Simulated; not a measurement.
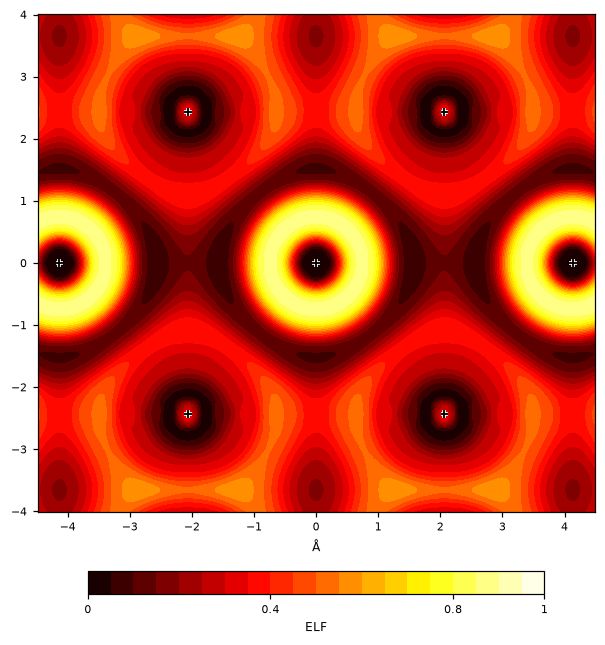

The electron localisation function on a plane through atoms (crosses mark nuclei in the plane).

Theory: DFT PBE, scalar-relativistic, plane waves, PAW; 4f electrons in the core of a trivalent norm-conserving potential.

Candidates:
A. NdGa₂, a = 4.22 Å, b = 4.22 Å, c = 4.13 Å, α = 90.00°, β = 90.00°, γ = 120.00°. Space group P6/mmm; a generated structure, not necessarily the stable one; changed on purpose from its base cell (volume × 0.94, shape and atoms relaxed); computed pressure about 5 GPa in this cell; computed without spin polarisation; no Hubbard U on the f states and no spin–orbit coupling.
B. Tb₂Se₃, a = 3.99 Å, b = 3.99 Å, c = 8.12 Å, α = 90.00°, β = 90.00°, γ = 90.00°. Space group P-4m2; a generated structure, not necessarily the stable one; computed without spin polarisation; no Hubbard U on the f states and no spin–orbit coupling.
C. TbPb₃, a = 4.69 Å, b = 4.69 Å, c = 4.69 Å, α = 90.00°, β = 90.00°, γ = 90.00°. Space group Pm-3m; a generated structure, not necessarily the stable one; changed on purpose from its base cell (volume × 0.88, shape and atoms relaxed); computed pressure about 9 GPa in this cell; computed without spin polarisation; no Hubbard U on the f states and no spin–orbit coupling.

Q: Which candidate gave the map?

A: Candidate A: NdGa₂ on the (110) plane of the conventional cell, which holds Nd and Ga. Nd–Ga (3.19 Å): the ELF is about 0.15 at the midpoint; no localised pair shows between them.

Wall time of the runs: PBE fixed-volume relaxation (2 runs, 3 to 4 atoms), 69 to 70 s each on one thread of Intel Xeon Platinum 8259CL (Skylake/Cascade Lake); PBE single point (5 atoms), 2.1 min on one thread of Intel Xeon 6975P-C (Granite Rapids). The times give a sense of scale, and aren't a controlled comparison. The hosts were shared, and the program was a development build.
